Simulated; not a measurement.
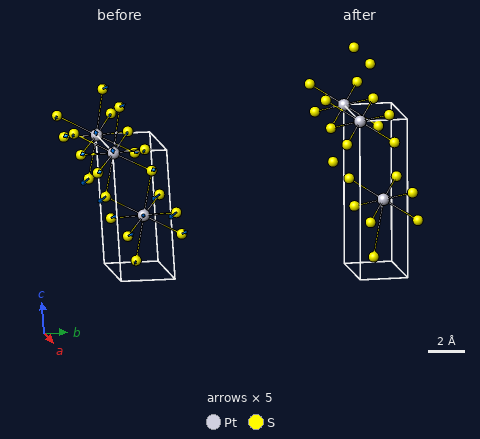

The structure of a crystal of PtS2 (a generated structure, set up in P1) (coarse preliminary run) before (left) and after (right) a relaxation, at one scale. The blue arrows give the displacements (the part carried along by the change of the cell is left out), 5 times their true length.

The picture is a ball-and-stick view of the cell of the calculation, reduced to other axes, seen slightly off an axis. Lengths and directions refer to the drawn axes.

All numbers below come from DFT PBE, scalar-relativistic, plane waves, PAW.

Input
```yaml
crystal:
  lattice:
    - [0.0422490555, 3.0113940263, 2.9524782465]
    - [2.9537360148, 3.017367057, 0.0362760248]
    - [-2.9948091606, 6.039531235, -3.0114704843]
  atoms:
    - { symbol: Pt, position: [-0.0113718494, -0.0089231827, 1.007428073] }
    - { symbol: Pt, position: [0.481854581, 0.5166766463, 0.4998427714] }
    - { symbol: S, position: [0.3705376533, 0.3725855441, 0.8810294188] }
    - { symbol: S, position: [0.9007929505, 0.8473803634, 0.373517637] }
    - { symbol: S, position: [0.1342077431, 0.1399150174, 0.618559584] }
    - { symbol: S, position: [0.6239789214, 0.6323656116, 0.1196225158] }
basis:
  ecutwfc: 420
kpoints:
  mp_grid: { grid: [6, 6, 6] }
hamiltonian:
  xc: pbe
scf:
  occupations: { method: gaussian, width: 0.2 }
  lower_state_search: "off"
output:
  forces: true
  stress: true
  eigenvalues: true
relax:
  adjacent_minimum: "off"
  f_tol: 0.025
  max_steps: 60
  cell: { stress_tol: 0.25 }
```

Run as
```bash
dft run input.yaml --threads 1 --pin off --max-ram 2048MiB --backend cpu --events-out ev --progress --plain --runs-dir out
```

Describe what moved and what it gained.

Answer. The run was cut off at its time limit before the relaxation converged, so the last structure is only a point on the way. The energy falls by 2.072 eV per cell of the calculation in 6 geometry steps. Largest force component: 0.24 eV/Å at the start, 0.37 eV/Å at the end. The pressure goes from 1.99 to 1.85 GPa. The atom that moves furthest relative to the cell is S4 (0.19 Å roughly along [−3 −1 −1]). Largest moves by element: S 0.19 Å, Pt 0.08 Å. Cell: a 4.121 → 3.840 Å (−6.8 %), b 4.218 → 3.777 Å (−10.4 %), c 7.335 → 8.996 Å (+22.6 %), α 90.3° → 89.9°, β 106.2° → 101.9°, γ 119.2° → 119.9°. Volume +4.2 %. Some distances before and after: Pt1–S4 2.546 → 3.382 Å, Pt2–S3 2.648 → 3.383 Å, Pt2–S6 2.642 → 3.370 Å, Pt1–S5 2.703 → 3.382 Å. Near contacts open: Pt1–S4 (2.55 → 3.38 Å). Among the angles between lasting bonds that change: S4–Pt2–S5 65.2° → 77.1°, Pt2–S4–Pt2 114.4° → 103.1°, S4–Pt2–S4 114.4° → 103.1°. The space group stays P1 (No. 1). The run took 9.6 min on 1 thread of Arm Neoverse N1 (shared host), peak memory 0.55 GiB.
